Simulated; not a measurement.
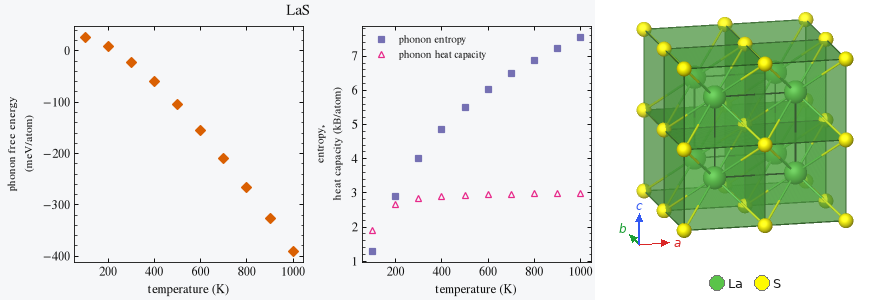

Plotted: phonon free energy, phonon entropy and phonon heat capacity against temperature for LaS, space group Pm-3m (No. 221) (cell built by us, not taken from a database). The conventional cell is drawn beside the plot.

Structure:
```cif
data_structure
_symmetry_space_group_name_H-M 'P 1'
_symmetry_Int_Tables_number 1
_cell_length_a 3.5199
_cell_length_b 3.5199
_cell_length_c 3.5199
_cell_angle_alpha 90.000
_cell_angle_beta 90.000
_cell_angle_gamma 90.000
_cell_volume 43.61
loop_
_atom_site_label
_atom_site_type_symbol
_atom_site_fract_x
_atom_site_fract_y
_atom_site_fract_z
_atom_site_occupancy
La1 La 0.00000 0.00000 0.00000 1
S1 S 0.50000 0.50000 0.50000 1
```

Computed with an electronic-structure code: plane-wave density functional theory, PAW datasets, Gaussian smearing 0.15 eV: harmonic lattice thermodynamics at fixed volume from displacements in the supercell given; kB is Boltzmann's constant. Level: PBEsol, no spin polarisation.

```
            setting      value
            PAW set     soft_2
        wave cutoff     420 eV
       symmetry use   detected
k mesh of unit cell   10×10×10
          supercell  (2, 2, 2)
```

What does the phonon free energy do across the range?

Answer. It falls from 27 meV/atom at temperature 100 K to −391 meV/atom at 1000 K.

How does the phonon entropy vary with temperature?

Answer. It rises from 1.283 kB/atom at temperature 100 K to 7.553 kB/atom at 1000 K.

Caveats: a metal or a gap under 0.1 eV, low and unstable modes depend on mesh and smearing.

The computed values:

```json
{"temperature (K)": "100", "phonon free energy (meV/atom)": "27", "phonon entropy (kB/atom)": "1.283", "phonon heat capacity (kB/atom)": "1.916"}
{"temperature (K)": "200", "phonon free energy (meV/atom)": "8", "phonon entropy (kB/atom)": "2.901", "phonon heat capacity (kB/atom)": "2.650"}
{"temperature (K)": "300", "phonon free energy (meV/atom)": "-22", "phonon entropy (kB/atom)": "4.017", "phonon heat capacity (kB/atom)": "2.836"}
{"temperature (K)": "400", "phonon free energy (meV/atom)": "-60", "phonon entropy (kB/atom)": "4.844", "phonon heat capacity (kB/atom)": "2.906"}
{"temperature (K)": "500", "phonon free energy (meV/atom)": "-105", "phonon entropy (kB/atom)": "5.497", "phonon heat capacity (kB/atom)": "2.939"}
{"temperature (K)": "600", "phonon free energy (meV/atom)": "-155", "phonon entropy (kB/atom)": "6.034", "phonon heat capacity (kB/atom)": "2.957"}
{"temperature (K)": "700", "phonon free energy (meV/atom)": "-209", "phonon entropy (kB/atom)": "6.491", "phonon heat capacity (kB/atom)": "2.968"}
{"temperature (K)": "800", "phonon free energy (meV/atom)": "-266", "phonon entropy (kB/atom)": "6.888", "phonon heat capacity (kB/atom)": "2.976"}
{"temperature (K)": "900", "phonon free energy (meV/atom)": "-327", "phonon entropy (kB/atom)": "7.239", "phonon heat capacity (kB/atom)": "2.981"}
{"temperature (K)": "1000", "phonon free energy (meV/atom)": "-391", "phonon entropy (kB/atom)": "7.553", "phonon heat capacity (kB/atom)": "2.984"}
```

Cost: the PBEsol phonon run behind this took 40 s of wall time on 4 threads of Arm Neoverse V1, with a peak memory of 1.2 GiB. Command: `dft run input.yaml --threads 4 --pin off --max-ram 8192MiB --backend cpu --events-out ev --progress --plain --runs-dir out`. The host was shared, so the time is rough. The program was a development build.
